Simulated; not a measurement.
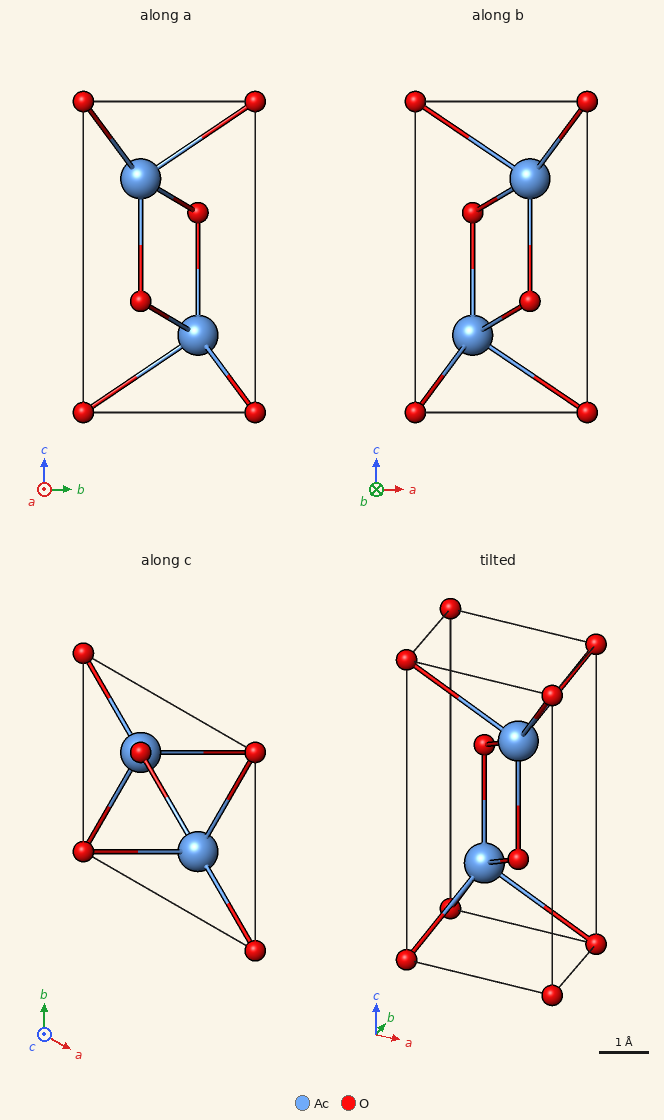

An orthographic ball-and-stick view of the structure, along the a axis, along the b axis, along the c axis and slightly off an axis. Lines trace the edges of the conventional unit cell.

Lattice parameters: a = 4.1174 Å, b = 4.1174 Å, c = 6.4545 Å, α = 90.000°, β = 90.000°, γ = 120.000°.

**Set out the cell and atoms as a CIF with its space group and independent sites, with free fractional coordinates to two decimals.**

```cif
data_structure
_symmetry_space_group_name_H-M 'P -3 m 1'
_symmetry_Int_Tables_number 164
_cell_length_a 4.1174
_cell_length_b 4.1174
_cell_length_c 6.4545
_cell_angle_alpha 90.000
_cell_angle_beta 90.000
_cell_angle_gamma 120.000
_cell_volume 94.76
loop_
_atom_site_label
_atom_site_type_symbol
_atom_site_symmetry_multiplicity
_atom_site_Wyckoff_symbol
_atom_site_fract_x
_atom_site_fract_y
_atom_site_fract_z
_atom_site_occupancy
Ac1 Ac 2 d 0.3333 0.6667 0.25 1
O1 O 1 a 0.00 0.00 0.00 1
O2 O 2 d 0.3333 0.6667 0.64 1
```

It goes back to a structure type known for this compound. It was relaxed at fixed volume with DFT PBE, scalar-relativistic, plane waves, PAW.

Time and hardware: the PBE fixed-volume relaxation behind this (5 atoms in its input) needed 22 s (wall time) on 4 threads of AMD EPYC 7R43 (Zen 3), with a peak memory of 0.69 GiB. Launch command: `dft run input.yaml --threads 4 --pin off --max-ram 8192MiB --backend cpu --events-out ev --progress --plain --runs-dir out`. The host was shared with other jobs. The program was a development build.
